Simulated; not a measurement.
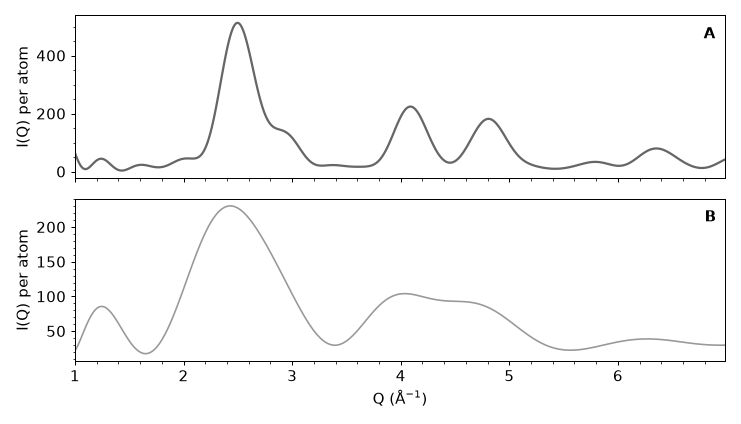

X-ray scattering of spheres cut from the crystal structure of CrN (F-43m, a = 4.335 Å, b = 4.335 Å, c = 4.335 Å, α = 90.00°, β = 90.00°, γ = 90.00°), calculated atom by atom with the Debye equation (B = 0.5 Å², no relaxation of the surface). It is based on the end point of a relaxation with the program, DFT PBEsol, scalar-relativistic, plane waves, PAW; the starting structure was generated, so it need not be a known form of this composition.

Question: The spheres are 10 and 20 Å across. Which curve is which?

Answer: curve A: 20 Å (417 atoms); curve B: 10 Å (47 atoms). Peak widths go roughly as 2π/D, so the largest sphere has the sharpest peaks.

Question: Index the main peaks of the largest sphere.

Answer: Q ≈ 2.50 Å⁻¹: 111; Q ≈ 4.09 Å⁻¹: 220; Q ≈ 4.81 Å⁻¹: 311; Q ≈ 6.35 Å⁻¹: 331 + 420.

Time and hardware: the PBEsol elastic-constant run behind this (2 atoms in its input) took 61 s on 4 threads (processor not recorded). The program was a development build.
